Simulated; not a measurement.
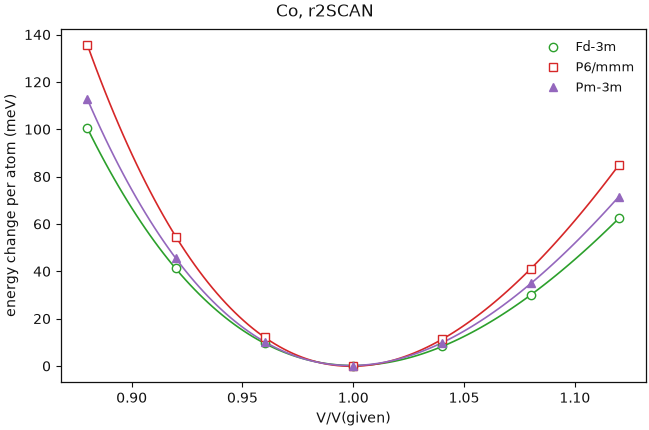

Figure. Energy change per atom against V/V(given), with one curve for each structure, for Co. Each energy curve has its own zero, so the curves don't rank the structures.

Settings that differ: Fd-3m: k mesh 12×12×12; P6/mmm: k mesh 10×10×15; Pm-3m: k mesh 15×15×15; V(given) differs: Fd-3m 15.95 Å³/atom, P6/mmm 10.79 Å³/atom, Pm-3m 12.60 Å³/atom.

The fitted equilibrium volumes, smallest first, are P6/mmm 10.78, Pm-3m 12.59, Fd-3m 15.95 Å³/atom. The fitted bulk moduli, smallest first, are Fd-3m 109, Pm-3m 156, P6/mmm 219 GPa.

How it was computed, with an electronic-structure code: plane-wave DFT, scalar-relativistic PAW made under PBE with cores redone for the functional, no dispersion; the given relaxed cell is scaled uniformly, energy at zero smearing counts from the unscaled cell, pressure at the given Fermi-Dirac smearing is positive in compression. Level: r2SCAN, spin-polarised.

- wave cutoff: 500 eV
- smearing width: 0.05 eV

Note: search for a lower magnetic state is off.

Cost: 21 timed runs behind this (r2SCAN equation of state) needed 14 s to 2.1 min of wall time each (median 40 s), on one thread of Intel Xeon Platinum 8259CL (Skylake/Cascade Lake). The hosts were shared, so the times are rough. The program was a development build.
